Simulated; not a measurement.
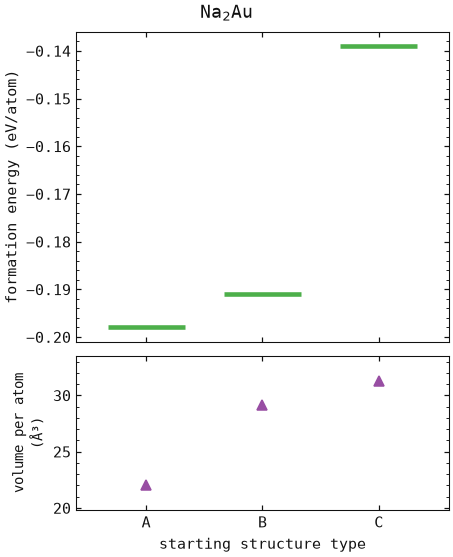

The figure shows the formation energy of each starting structure type, with the volume per atom below, for Na₂Au. The labels are replaced by letters. In alphabetical order the cases are: AlB2 type; anatase type; fluorite type.

Method: a formula put on the sites of a structure type, uncorrected energy per atom over the elements' standard states (H N O F Cl as gases), plane-wave PAW DFT, cell and atoms relaxed at 0 K and 0 GPa, spin start parallel or as listed, metals to 4 meV/atom. Level: PBE, no spin polarisation.

| setting | value |
| --- | --- |
| wave cutoff | 420 eV |

The names give the starting types; a cell can relax into another structure.

### Which letter stands for which starting structure type?

A: AlB2 type (−0.198 eV/atom); B: fluorite type (−0.191 eV/atom); C: anatase type (−0.139 eV/atom).

Cost: 3 timed runs behind this (PBE cell relaxation; inputs of 3 to 6 atoms) needed 32 s to 2.3 min of wall time each, on one thread of Intel Xeon Platinum 8375C (Ice Lake). The hosts were shared, so the times are rough. The program was a development build.
